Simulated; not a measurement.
Input file:

```
crystal:
  lattice:
    - [1.7128585459, -5.2878449862, 0.0]
    - [1.7128585459, 5.2878449862, 0.0]
    - [0.0, 0.0, 2.6100118747]
  atoms:
    - { symbol: Al, position: [0.5, 0.5, 0.5] }
    - { symbol: H, position: [0.3893656008, 0.6106343992, 0.0] }
    - { symbol: H, position: [0.6106343992, 0.3893656008, 0.0] }
    - { symbol: H, position: [0.0, 0.0, 0.5] }
basis:
  ecutwfc: 420
kpoints:
  mp_grid: { grid: [8, 8, 10] }
hamiltonian:
  xc: pbe
scf:
  occupations: { method: gaussian, width: 0.02 }
output:
  forces: true
  stress: true
  eigenvalues: true
  write_density: true
  write_potential: true
  elf: true
  volumetric_format: npy
relax:
  adjacent_minimum: "off"
  f_tol: 0.01
  max_steps: 80
  cell: { stress_tol: 0.05 }
```

Run with:

```sh
dft run input.yaml --threads 1 --pin off --max-ram 2560MiB --backend cpu --events-out ev --progress --plain --runs-dir out
```

Below, planes, directions and counts refer to the conventional cell (a = 3.43 Å, b = 10.58 Å, c = 2.61 Å, α = 90.00°, β = 90.00°, γ = 90.00°).

The fields are those of the relaxed geometry.

Space group Cmmm; a generated structure, not necessarily the stable one.

The calculation used DFT PBE, scalar-relativistic, plane waves, PAW.

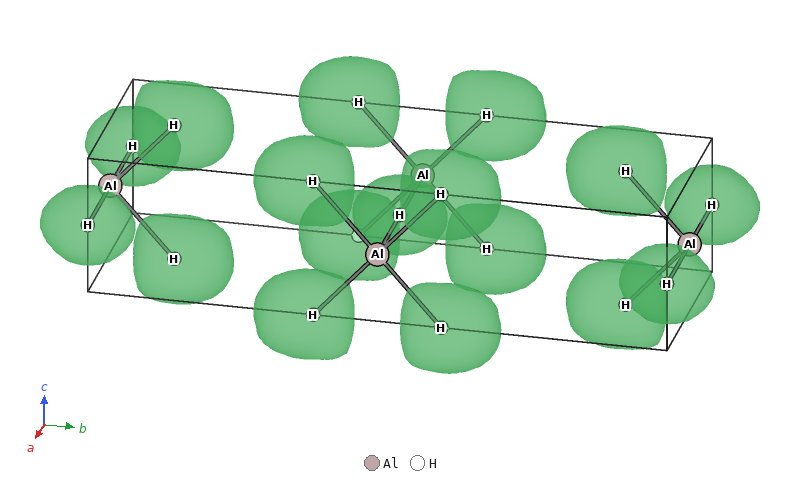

AlH3. Isosurface of the ELF at 0.9 (green), seen at an oblique angle. Core shells and regions of very low density are left out. Sticks mark near contacts.

In a PAW calculation such maps are meaningful between the atoms, not at the nuclei.

### Where are the electrons localised?

At this value the surface marks out six regions around hydrogen nuclei, counted in one cell of 8 atoms. Regions shared between cells count once. Along the contacts the grid gives the following. Al–H (1.71 Å): the ELF climbs to about 1 towards the hydrogen.

### Metal or insulator at this level of theory?

It is gapped, with a Kohn–Sham gap of 2.1 eV on the k-point mesh, an upper bound to the gap of this method.

Timing: the PBE cell relaxation behind this (4 atoms in its input) took 7.2 s of wall time on one thread of Arm Neoverse V1, with a peak memory of 0.35 GiB. The host was shared, so the time is rough. The program was a development build.
